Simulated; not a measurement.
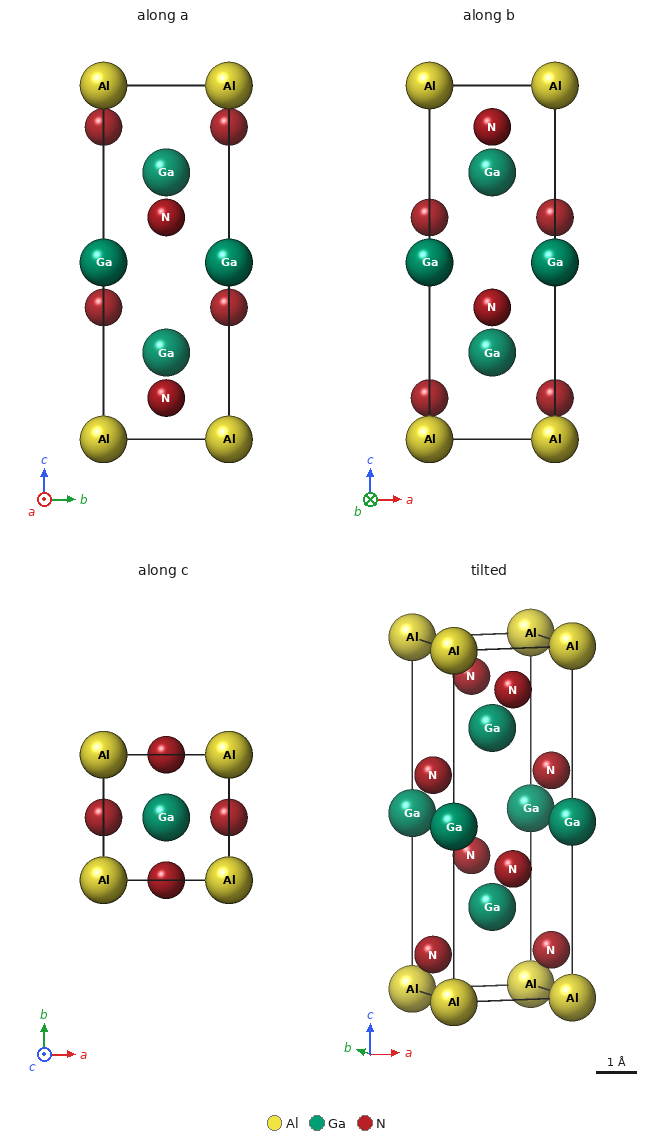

Structure drawing (spheres-only), viewed along the a axis, along the b axis, along the c axis and slightly off an axis. One conventional unit cell is outlined, and atoms on its boundary appear in each equivalent place.

Lattice parameters: a = 3.193 Å, b = 3.193 Å, c = 9.007 Å, α = 90.00°, β = 90.00°, γ = 90.00°.

Write down what is shown as a table of Wyckoff sites, with free fractional coordinates to two decimals.

Space group P-4m2 (No. 115).
```csv
atom,site,x,y,z
Al,1a,0.00,0.00,0.00
Ga,2f,0.50,0.50,0.25
Ga,1d,0.00,0.00,0.50
N,2g,0.00,0.50,0.12
N,2g,0.00,0.50,0.63
```

Its origin is a structure type filled with these elements by a generator (whether the compound takes this form wasn't checked). Earlier steps of the study, as a rule a relaxation of our own, may have changed the cell and positions, so they can lie some per cent off the listed ones. It was run through an electronic-structure code as a DFT input.

Timing: a run of the calculation behind this (8 atoms in its input) took 41 s of wall time on one thread of Intel Xeon Platinum 8259CL (Skylake/Cascade Lake), with a peak memory of 0.44 GiB. The host was shared, and the program was a development build.
